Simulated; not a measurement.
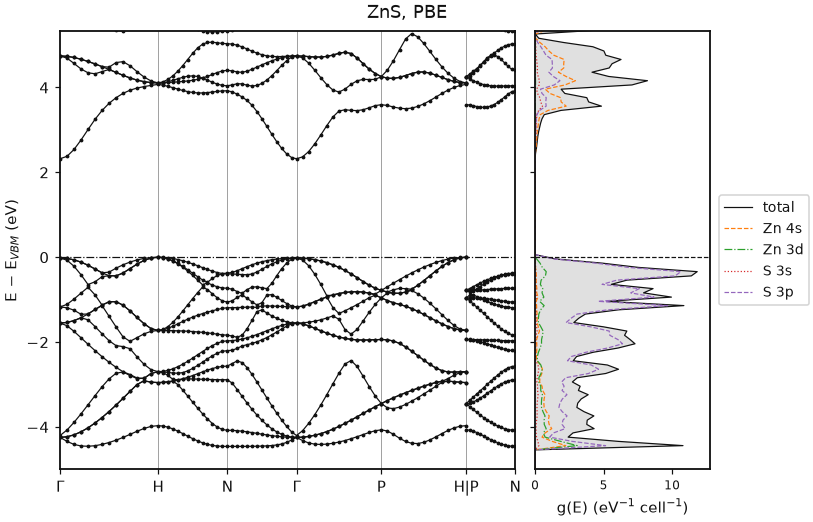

Band structure and density of states. Energies are counted from the top of the valence band. The partial curves are projected on Löwdin-orthogonalised atomic shells; they sum to less than the total at higher energies, where shells without a projector contribute.

> What lattice type does the k path imply?

A body-centred cubic lattice: the path Γ–H–N–Γ–P–H|P–N runs through the special points of its Brillouin zone.

System: ZnS, space group I-43m (No. 217), 8 atoms in the cell.

```yaml
crystal:
  lattice:
    - [-3.71539, 3.71539, 3.71539]
    - [3.71539, -3.71539, 3.71539]
    - [3.71539, 3.71539, -3.71539]
  atoms:
    - { symbol: Zn, position: [0.31445, 0.31445, 0.31445] }
    - { symbol: Zn, position: [0.00000, 0.00000, 0.68555] }
    - { symbol: Zn, position: [0.00000, 0.68555, 0.00000] }
    - { symbol: Zn, position: [0.68555, 0.00000, 0.00000] }
    - { symbol: S, position: [0.66720, 0.66720, 0.66720] }
    - { symbol: S, position: [0.00000, 0.00000, 0.33280] }
    - { symbol: S, position: [0.00000, 0.33280, 0.00000] }
    - { symbol: S, position: [0.33280, 0.00000, 0.00000] }
```

Level of theory: DFT PBE, scalar-relativistic, plane waves, PAW, no spin polarisation, 6×6×6 k mesh, 420 eV cutoff, Gaussian smearing of 0.02 eV.

> Metal, semiconductor or insulator, and what is the gap?

A semiconductor. The gap along this path is 2.32 eV, from the valence-band top at H to the conduction-band bottom at Γ; the smallest direct gap, at Γ, is only slightly larger at 2.34 eV.

> How many bands meet at the valence-band top?

Three bands meet at the valence-band top at H: it is triply degenerate (spin aside).

> How much do the top valence band and the lowest conduction band disperse along the path?

The top valence band spans 0.8 eV and the lowest conduction band 1.8 eV.

The structure is an invented one, so it need not be a known or stable phase.

Timing: the PBE single point behind this (8 atoms in its input) took 2.8 min on one thread of Arm Neoverse V2, with a peak memory of 0.75 GiB. The command was `dft run input.yaml --threads 1 --pin off --max-ram 2560MiB --backend cpu --events-out ev --progress --plain --runs-dir out`. The host was shared, so the time is rough. The program was a development build.
